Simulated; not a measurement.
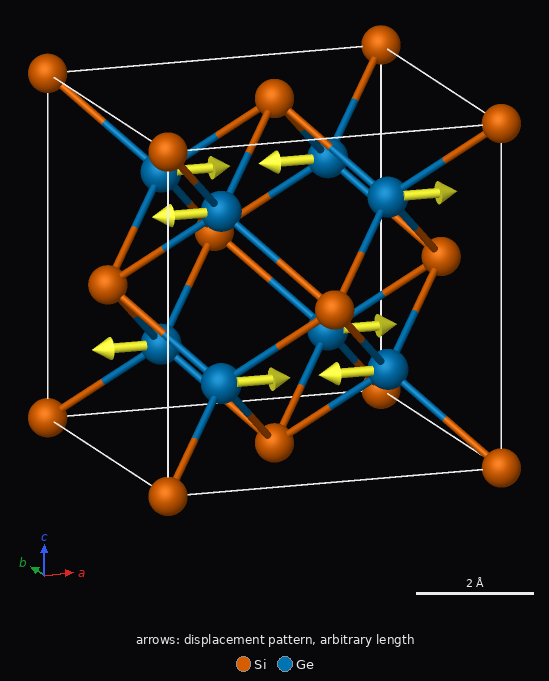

The lowest optical mode of a crystal of SiGe₂ (a generated structure) at a fixed volume, space group Fm-3m (No. 225), at the zone centre. Displacements are drawn as yellow arrows; their common scale and sign are arbitrary. Style: ball-and-stick. Shown: the conventional cell (4 times the calculation's cell), slightly off an axis. Lengths and directions refer to the drawn axes.

Computed with DFT LDA, scalar-relativistic, plane waves, PAW.

The input:
```yaml
crystal:
  lattice:
    - [0.0, 3.041, 3.041]
    - [3.041, 0.0, 3.041]
    - [3.041, 3.041, 0.0]
  atoms:
    - { symbol: Si, position: [0.0, 0.0, 0.0] }
    - { symbol: Ge, position: [0.25, 0.25, 0.25] }
    - { symbol: Ge, position: [0.75, 0.75, 0.75] }
basis:
  ecutwfc: 420
kpoints:
  mp_grid: { grid: [12, 12, 12] }
hamiltonian:
  xc: lda
scf:
  occupations: { method: fermi_dirac, width: 0.15 }
output:
  eigenvalues: true
phonons:
  method: dfpt
  eigenvectors: true
```

Launched with:
```bash
dft run input.yaml --threads 1 --pin off --max-ram 1228MiB --backend cpu --events-out ev --progress --plain --runs-dir out
```

The frequencies depend somewhat on the k-mesh and the smearing.

Q: Is the structure stable against all modes at this point?

A: Yes: this softest mode has a real frequency, and so have all others here. That speaks for this wave vector alone: the rest of the zone isn't judged here. This is the T₂g mode (triply degenerate; one member of the set is drawn) at 138 cm⁻¹, the lowest optical level, Raman-active by symmetry. The Si atoms stay at rest; atoms of one kind move against one another, with no net shift of their sublattice.

The LDA phonon run behind this took 31 s of wall time on one thread of Intel Xeon 6975P-C (Granite Rapids), with a peak memory of 0.89 GiB. The host was shared, so the time is rough. The program was a development build.
